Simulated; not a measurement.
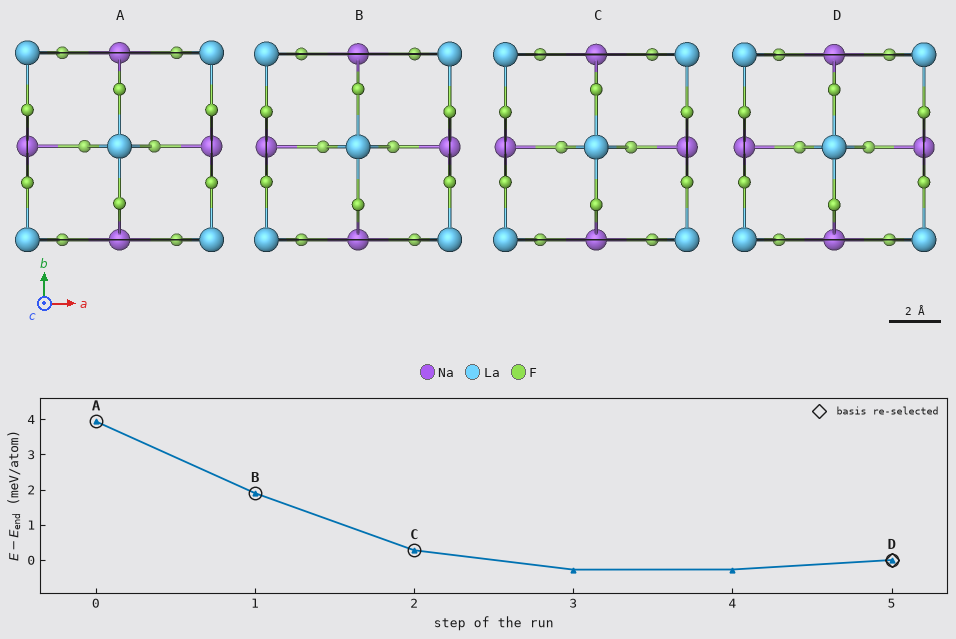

Frames of a relaxation of solid NaLaF4 (built on the AlSbO4-65 type type), marked on the history of the run. The picture is a ball-and-stick view of the conventional cell (2 times the calculation's cell), seen along the c axis. Lengths and directions refer to the drawn axes.

These are results of DFT, r2SCAN+rVV10, plane waves, PAW, not measurements.

Input
```yaml
crystal:
  lattice:
    - [3.6869338138, -3.6313480588, 0.0]
    - [3.6869338138, 3.6313480588, 0.0]
    - [0.0, 0.0, 3.8409255659]
  atoms:
    - { symbol: Na, position: [0.5, 0.5, 0.5] }
    - { symbol: La, position: [0.0, 0.0, 0.0] }
    - { symbol: F, position: [0.6943645814, 0.6943645814, 0.0] }
    - { symbol: F, position: [0.8105880589, 0.1894119411, 0.5] }
    - { symbol: F, position: [0.1894119411, 0.8105880589, 0.5] }
    - { symbol: F, position: [0.3056354186, 0.3056354186, 0.0] }
kpoints:
  mp_grid: { grid: [4, 4, 6] }
hamiltonian:
  xc: r2scan
  dispersion: rvv10
scf:
  occupations: { method: fermi_dirac, width: 0.03 }
relax:
  f_tol: 0.01
  cell: {}
  max_steps: 120
```

Launched with:
```bash
dft run input.yaml --threads 2 --pin off --max-ram 2211MiB --backend cpu --events-out ev --progress --plain --runs-dir out
```

### What happens along the run?

The largest moves relative to the cell, 0.039 Å, are those of F3 and F6. F6 goes along +b. La and Na stay in place. The drawn cell changes as follows: a 7.263 → 7.080 Å (−2.5 %), b 7.374 → 7.298 Å (−1.0 %), c 3.841 → 3.881 Å (+1.0 %); the volume changes by −2.5 %. Near-neighbour distances that change, for instance: Na1–F4 2.256 → 2.180 Å, La2–F3 2.254 → 2.270 Å, Na1–F3 2.396 → 2.381 Å, La2–F4 2.362 → 2.370 Å. Bond angles that change, for instance: F3–Na1–F6 73.5° → 70.8°, Na1–F6–Na1 106.5° → 109.2°, F3–Na1–F3 106.5° → 109.2°. The space group stays Cmmm (No. 65). After 4 accepted moves (5 points after the start) the energy has fallen by 3.9 meV per atom. The largest force component goes from 0.3 to 0.00059 eV/Å. The pressure goes from 0.17 to 0.02 GPa. The SCF was repeated once at an unchanged geometry on a basis and grid sized afresh for the cell, which shifted the energy by 0.3 meV per atom at most. Energy changes below include the shifts from bases selected anew. From step 0 to 1: F atoms move most (0.04 Å), volume −0.1 %, energy −2.0 meV per atom. From step 1 to 2: volume −1.4 %, energy −1.6 meV per atom. From step 2 to 5: volume −1.0 %, energy −0.3 meV per atom.

```
step  E − E(0), meV/atom  largest force component, eV/Å  pressure, GPa  volume, Å³/atom                      note
   0                0.00                         0.2969           0.17           17.141                          
   1               -2.04                         0.1272          -1.18           17.121                          
   2               -3.66                         0.0408          -0.36           16.876                          
   3               -4.21                         0.0070           0.08           16.696                          
   4               -4.21                         0.0008           0.00           16.713                          
   5               -3.94                         0.0006           0.02           16.713  same geometry, new basis
```

The r2SCAN+rVV10 relaxation behind this (6 atoms in its input) took 46 s of wall time on 2 threads of Arm Neoverse V2, with a peak memory of 0.75 GiB. The host was shared, so the time is rough. The program was a development build.
